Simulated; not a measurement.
La$_{8}$Sb$_{16}$Au$_{9}$ (cell with a defect)

```yaml
crystal:
  lattice:
    - [0.00000, -8.96389, 0.00000]
    - [-8.96389, 0.00000, 0.00000]
    - [0.00000, 0.00000, -10.59415]
  atoms:
    - { symbol: La, position: [0.00745, 0.25030, 0.74827] }
    - { symbol: La, position: [0.50716, 0.25002, 0.74838] }
    - { symbol: La, position: [0.00747, 0.74964, 0.74821] }
    - { symbol: La, position: [0.50713, 0.74991, 0.74842] }
    - { symbol: La, position: [0.25728, 0.99998, 0.25004] }
    - { symbol: La, position: [0.75713, 0.99999, 0.24463] }
    - { symbol: La, position: [0.25717, 0.49998, 0.24302] }
    - { symbol: La, position: [0.75729, 0.49997, 0.25006] }
    - { symbol: Au, position: [0.01200, 0.49997, 0.49913] }
    - { symbol: Au, position: [0.50268, 0.49997, 0.49917] }
    - { symbol: Au, position: [0.03577, 0.99998, 0.49415] }
    - { symbol: Au, position: [0.47842, 0.99995, 0.49417] }
    - { symbol: Au, position: [0.25725, 0.25463, 0.49911] }
    - { symbol: Au, position: [0.75736, 0.27865, 0.49420] }
    - { symbol: Au, position: [0.25725, 0.74531, 0.49911] }
    - { symbol: Au, position: [0.75733, 0.72133, 0.49420] }
    - { symbol: Sb, position: [0.48974, 0.00011, 0.00484] }
    - { symbol: Sb, position: [0.02507, 0.99993, 0.00541] }
    - { symbol: Sb, position: [0.50568, 0.49993, 0.99570] }
    - { symbol: Sb, position: [0.00847, 0.50004, 0.99569] }
    - { symbol: Sb, position: [0.25711, 0.25144, 0.99571] }
    - { symbol: Sb, position: [0.75674, 0.26753, 0.00508] }
    - { symbol: Sb, position: [0.25700, 0.74854, 0.99571] }
    - { symbol: Sb, position: [0.75692, 0.73238, 0.00513] }
    - { symbol: Sb, position: [0.00820, 0.25082, 0.32472] }
    - { symbol: Sb, position: [0.50633, 0.25085, 0.32471] }
    - { symbol: Sb, position: [0.00820, 0.74913, 0.32475] }
    - { symbol: Sb, position: [0.50632, 0.74909, 0.32467] }
    - { symbol: Sb, position: [0.25741, 0.49996, 0.67525] }
    - { symbol: Sb, position: [0.75721, 0.49998, 0.68417] }
    - { symbol: Sb, position: [0.25716, 0.99998, 0.68416] }
    - { symbol: Sb, position: [0.75711, 0.00000, 0.61133] }
    - { symbol: Au, position: [0.75855, 0.99987, 0.86053] }
```

Built by placing these elements on a known structure type; computed without spin polarisation.

Method: DFT PBE, scalar-relativistic, plane waves, PAW.

Question: Predict the valence pseudo-density and electron localisation function between the atoms.

Answer: La–Au (3.26 Å): the density is about 0.17 e/Å³ at the midpoint; the ELF is about 0.15 at the midpoint; no shared electron pair shows on this line.
Sb–Au (2.79 Å): the density is about 0.36 e/Å³ at the midpoint; the ELF is about 0.35 at the midpoint (no localised pair shows between them).
Sb–Au (2.84 Å): ρ is about 0.33 e/Å³ halfway; the ELF is about 0.35 at the midpoint: no localised pair shows between them.

Question: Does the calculation make it a metal, or give it a gap?

Answer: It has no gap at the Fermi level at this level of theory.

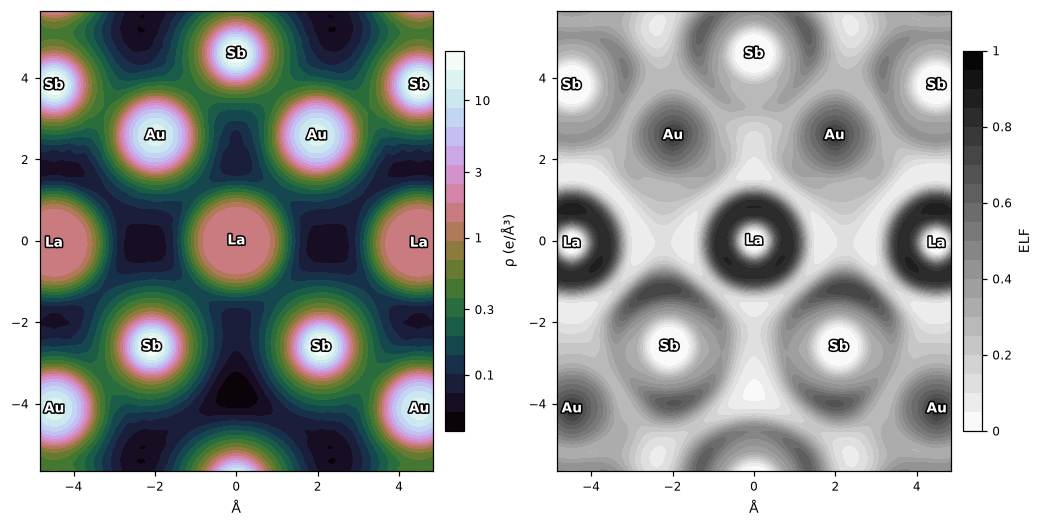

Computed valence pseudo-density and electron localisation function on the (010) plane of the calculation cell, in this order. 

Core electrons are frozen (PAW), and the valence fields are smoothed inside the atomic spheres.

The PBE relaxation behind this (33 atoms in its input) needed 29 min on 8 threads of Arm Neoverse V1, with a peak memory of 8.5 GiB. Command: `dft run input.yaml --threads 8 --pin off --max-ram 14336MiB --backend cpu --events-out ev --progress --plain --runs-dir out`. The host was shared, and the program was a development build.
